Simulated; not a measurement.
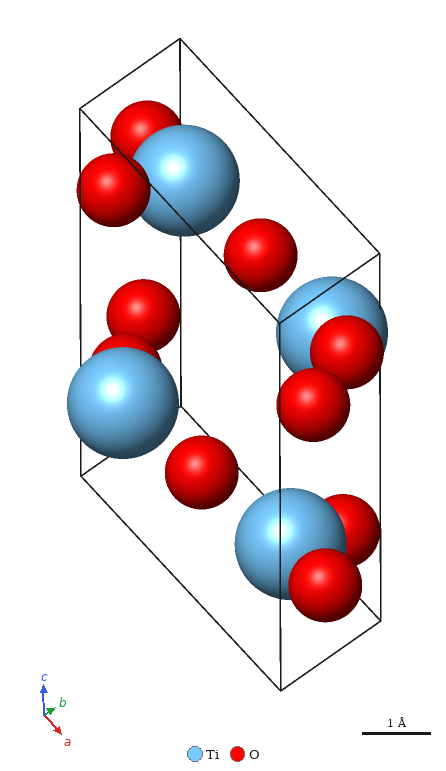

An orthographic spheres-only view of the structure, slightly off an axis. The edges of the cell (the run's own, in a reduced setting) are marked.

```xyz
10
Lattice="0.0176 -3.0014 4.3449 2.5156 -1.6769 -4.3588 3.0466 4.6709 0.0312" Properties=species:S:1:pos:R:3 pbc="T T T"
Ti    1.0631    0.6921    0.4464
Ti    1.7660   -2.1773    1.8096
Ti    4.3886   -0.7048   -0.3834
Ti    4.0184    2.1200   -1.7345
O     4.1634   -0.5155    1.1867
O     2.9326    2.9736   -0.8996
O     4.2917    0.5972   -1.3321
O     1.6217    0.4787   -1.1734
O     2.6821   -2.8714    0.8300
O     1.3403   -0.6349    1.2539
```

Computational set-up: unnamed code, DFT, PAW plane waves, r2SCAN, plane waves up to 500 eV, k-points about 0.36 Å⁻¹ apart, Fermi-Dirac smearing of 0.032 eV, collinear spins. The pressure of the cell is 127 GPa.

**How are the electrons shared out in a Bader analysis?**

Ti +1.70 to +1.73 e; O -1.19 to -1.10 e.

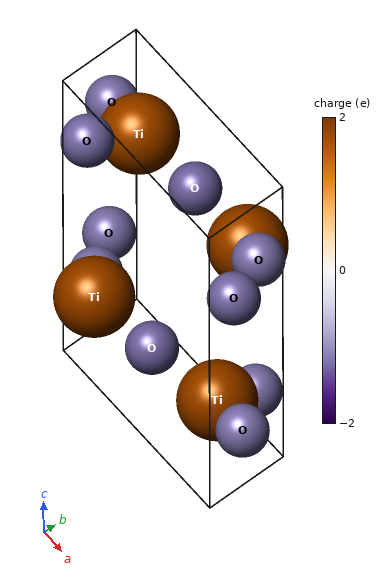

The atoms coloured by those charges.

Provenance: a known structure type with the cell strained and the atoms shaken on purpose; not relaxed. A calculation with the program used it as input.

At this level of theory the cell isn't at rest (compressed, at 127 GPa and force components up to 19.8 eV/Å), so its distances can differ from those at equilibrium, the more so the softer the solid.

Timing: the run behind this (10 atoms in its input) needed 95 s on 2 threads of AMD EPYC 9R45 (Zen 5). Command: `dft run input.yaml --threads 2 --pin off --max-ram 5120MiB --backend cpu --events-out ev --progress --plain --runs-dir out`. The host was shared, so the time is rough. The program was a development build.
